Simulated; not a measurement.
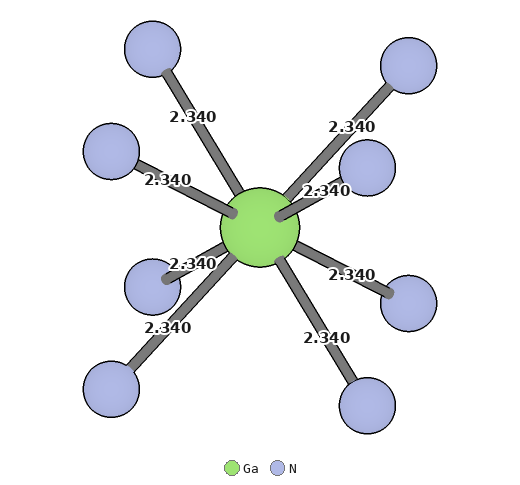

The surroundings of site Ga1 (at 0.000, 0.000, 0.000) in GaN (Pm-3m, No. 221), with bond lengths in Å.

The cell is taken from coordinates from a relaxation with DFT, PBEsol, plane waves, PAW; the starting structure was generated, so it need not be a known form of this composition.

```yaml
crystal:
  lattice:
    - [2.70203, 0.00000, 0.00000]
    - [0.00000, 2.70203, 0.00000]
    - [0.00000, 0.00000, 2.70203]
  atoms:
    - { symbol: Ga, position: [0.00000, 0.00000, 0.00000] }
    - { symbol: N, position: [0.50000, 0.50000, 0.50000] }
```

Bond valence s = exp((R0 − d)/b), R0 fitted to published crystal structures with b = 0.37 Å; R0 in Å: Ga3+–N 1.897.

**Calculate the bond-valence sum of Ga1 from the bonds drawn.**

8 × 0.302 = 2.42 v.u., against a formal valence of 3: underbonded (bonds long for this ion) by 0.58.

**And over the whole structure?**

```json
{"site": "Ga1", "x, y, z": "0.000, 0.000, 0.000", "formal valence": "+3", "bond-valence sum": "2.44", "difference": "-0.56"}
{"site": "N1", "x, y, z": "0.500, 0.500, 0.500", "formal valence": "−3", "bond-valence sum": "2.44", "difference": "-0.56"}
```

These sums include all anions within 5 Å. The global instability index (root mean square of the differences over all atoms) is 0.56 v.u.: above 0.2, which by the usual rule of thumb marks a strained structure, or a parameter that doesn't suit the bond.

Run time: the PBEsol relaxation behind this (2 atoms in its input) took 3 s of wall time on 2 threads of AMD EPYC 7R13 (Zen 3), with a peak memory of 0.49 GiB. The command was `dft run input.yaml --threads 2 --pin off --max-ram 20275MiB --backend cpu --events-out ev --progress --plain --runs-dir out`. The host was shared with other jobs. The program was a development build.
